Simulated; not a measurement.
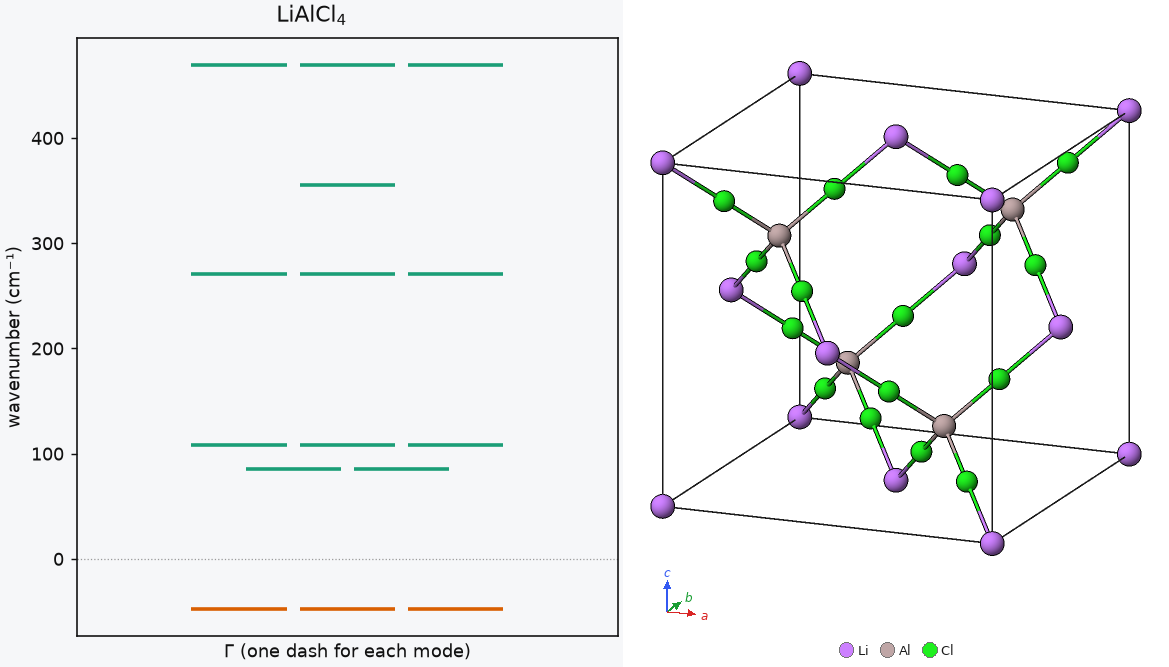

Calculation: harmonic phonon frequencies at the zone centre with atoms at rest in the given cell, without the long-range term of polar modes, the three translations left out, imaginary frequencies are negative; plane waves with PAW datasets, Γ-centred k mesh. Level: PBE, no spin polarisation.

| setting | value |
| --- | --- |
| wave cutoff | 420 eV |
| k mesh | 4×4×4 |
| occupations | fixed |
| pressure | 0 GPa |
| phonon method | linear response |

Structure:
```
Li Al Cl
1.0
     0.00000    5.25845    5.25845
     5.25845    0.00000    5.25845
     5.25845    5.25845    0.00000
Li Al Cl
1 1 4
Direct
  0.00000 0.00000 0.00000
  0.25000 0.25000 0.25000
  0.13169 0.13169 0.13169
  0.13169 0.13169 0.60493
  0.13169 0.60493 0.13169
  0.60493 0.13169 0.13169
```

**Figure.** Zone-centre optical phonon frequencies (the three acoustic modes are left out) for LiAlCl₄, space group F-43m (No. 216) (cell built by us, not taken from a database). Imaginary frequencies are drawn as negative. The conventional cell is drawn beside the plot.

Three modes are imaginary, the softest at 47.5i cm⁻¹, so the structure is dynamically unstable. The highest mode lies at 469.0 cm⁻¹ (without the field of polar modes). The optical modes lie at 47.5i (×3), 85.5 (×2), 108.7 (×3), 270.8 (×3), 355.6, 469.0 (×3) cm⁻¹.

Timing: the PBE phonon run behind this needed 2.1 min on one thread of Arm Neoverse V1, with a peak memory of 1.1 GiB. Command: `dft run input.yaml --threads 1 --pin off --max-ram 2048MiB --backend cpu --events-out ev --progress --plain --runs-dir out`. The host was shared with other jobs. The program was a development build.
